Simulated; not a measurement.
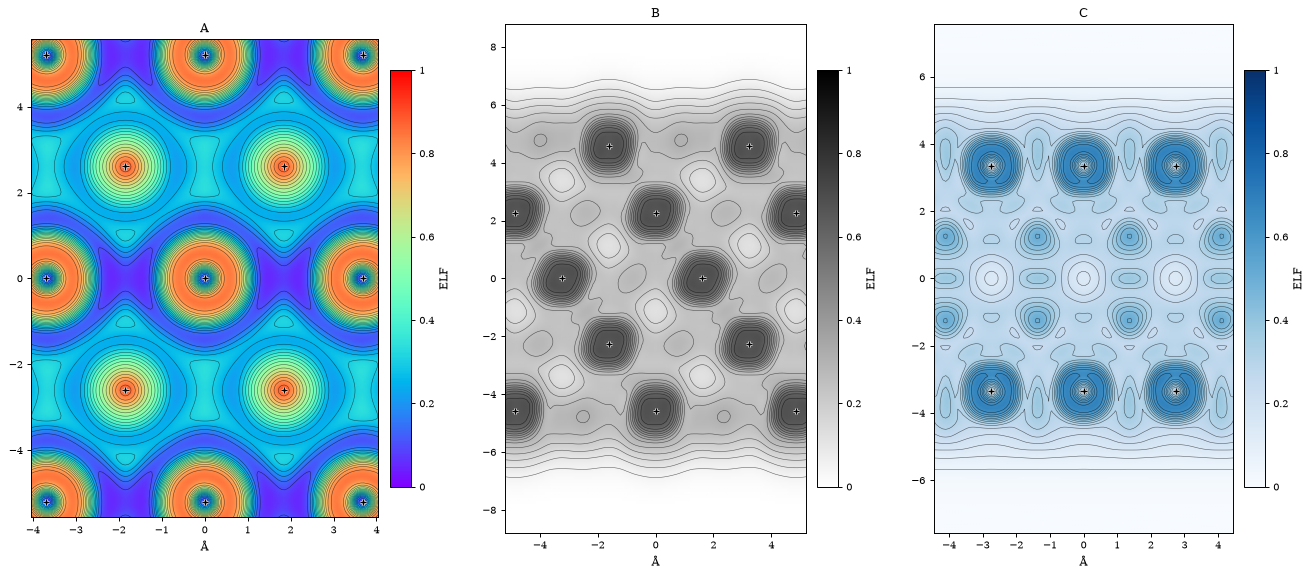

The electron localisation function of 3 systems, each on a plane through atoms (crosses mark nuclei in the plane).

All numbers below come from DFT PBE, scalar-relativistic, plane waves, PAW.

System 1: GdAg, the (110) plane of the conventional cell. Space group Pm-3m; a generated structure, not necessarily the stable one; built by placing these elements on a known structure type; spin-polarised.

```yaml
crystal:
  lattice:
    - [3.68592, 0.00000, 0.00000]
    - [0.00000, 3.29679, 1.64839]
    - [0.00000, -1.64839, 3.29679]
  atoms:
    - { symbol: Gd, position: [0.00000, 0.00000, 0.00000] }
    - { symbol: Ag, position: [0.50000, 0.50000, 0.50000] }
```

System 2: Ir (slab), the (100) plane of the calculation cell, a cut from vacuum to vacuum. Changed on purpose from its base cell (repeats removed: 1); not relaxed (largest force 0.5 eV/Å); computed without spin polarisation.

```
CELL_PARAMETERS angstrom
2.73697 0.00000 0.00000
-1.36848 2.37028 0.00000
0.00000 0.00000 21.70417
ATOMIC_POSITIONS crystal
Ir 0.66667 0.33333 0.34556
Ir 0.33333 0.66667 0.44852
Ir 0.00000 0.00000 0.55148
Ir 0.66667 0.33333 0.65444
```

System 3: Pt (slab), the (110) plane of the calculation cell, a cut from vacuum to vacuum. 

**Match each panel to its system.**

Panel A is system 1, GdAg: the plane holds Gd and Ag. Gd–Ag (3.19 Å): the ELF is about 0.20 at the midpoint (no localised pair shows between them). Panel B is system 3, Pt: the plane holds Pt. Pt–Pt (2.79 Å): the ELF is about 0.30 at the midpoint: no localised pair shows between them. Panel C is system 2, Ir: the plane holds Ir. Ir–Ir (2.74 Å): the ELF is about 0.35 at the midpoint.

Time and hardware: 3 timed runs behind this (PBE single point; inputs of 2 to 5 atoms) took 13 to 20 s of wall time each, on 2 to 8 threads of various Arm Neoverse and Intel Xeon processors. Launch command of the longest: `dft run input.yaml --threads 8 --pin off --max-ram 14336MiB --backend cpu --events-out ev --progress --plain --runs-dir out`. The hosts were shared, and the program was a development build.
